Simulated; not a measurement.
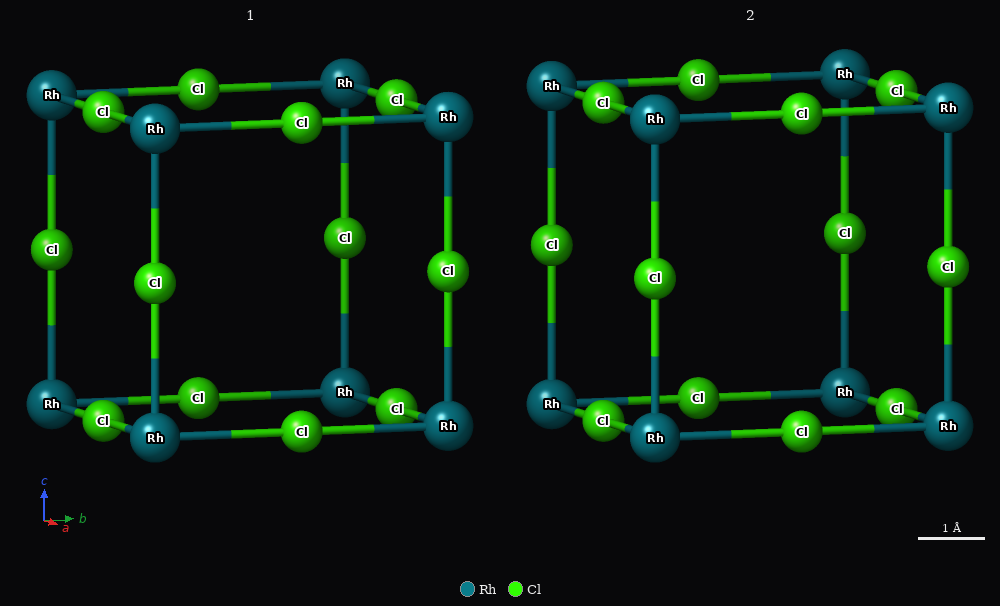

Two geometries of crystalline RhCl₃ (built on the ReO3 type): one is the relaxed structure, the other was perturbed away from it. Style: ball-and-stick. Shown: the cell of the calculation, slightly off an axis.

Computed with an electronic-structure code, DFT PBE, scalar-relativistic, plane waves, PAW. Settings: plane-wave cutoff 420 eV; k-point mesh 8 × 8 × 8; occupations gaussian; smearing width 0.05 eV; no spin polarisation.

**Which is the distorted one, and what does the distortion cost?**

Structure 2 is the perturbed one. The cell is strained by +3.0 % along c and none across it (volume +3.0 %), the atoms keeping their fractional coordinates. No relaxation follows. It costs 5.6 meV per atom. Pressure: 0.0 GPa before, −1.4 GPa after. The principal stresses (compression positive) are −2.2 GPa along c and −1.0 GPa across it. All forces vanish by symmetry. Among the bonded contacts that change: Cl–Rh 2.389 → 2.389 to 2.460 Å. The space group (tolerance 0.01 Å) goes from Pm-3m (No. 221) to P4/mmm (No. 123).

Time and hardware: of two timed runs behind this (PBE single point; inputs of 4 atoms), the shorter took 1.9 s of wall time and the longer 4.8 s, on 2 threads of Arm Neoverse V2. The hosts were shared with other jobs. The program was a development build.
